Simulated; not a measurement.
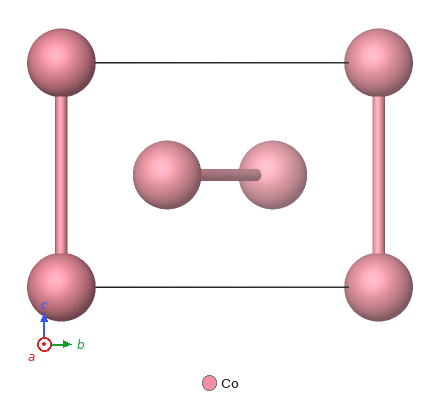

Co (P6/mmm, No. 191): the end point of a relaxation with the program, DFT, PBEsol, plane waves (420 eV) with PAW, scalar-relativistic; the starting structure was generated, so it need not be a known form of this composition.

```
Co
1.0
     3.85489    0.00000    0.00000
    -1.92745    3.33843    0.00000
     0.00000    0.00000    2.36112
Co
3
Direct
  0.00000 0.00000 0.00000
  0.33333 0.66667 0.50000
  0.66667 0.33333 0.50000
```

### What will a dark-field STEM-like image along [100] show? The image is simulated as a sum over atoms of Z^1.7, blurred by a 0.78 Å probe (no channelling). The probe carries 15 % of its weight in a tail 2.5 times as wide. A slight drift was added.

The columns repeat on a rectangular net of 2.36 × 3.34 Å (plane group p2mm). All columns are alike (Co). The shortest distance between visible columns is 1.11 Å in projection. Along the beam the structure repeats every 3.85 Å (by the cell; the image doesn't show it).

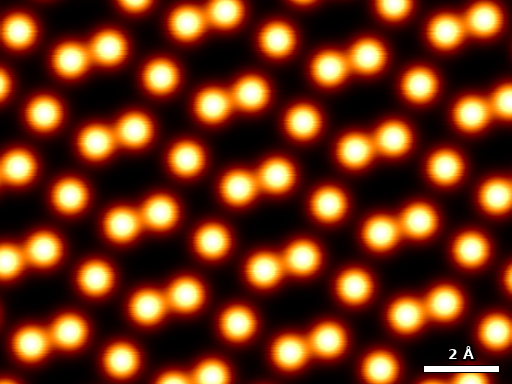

The simulated image.

The PBEsol relaxation behind this (3 atoms in its input) needed 14 s of wall time on 2 threads of Arm Neoverse V1. The host was shared, and the program was a development build.
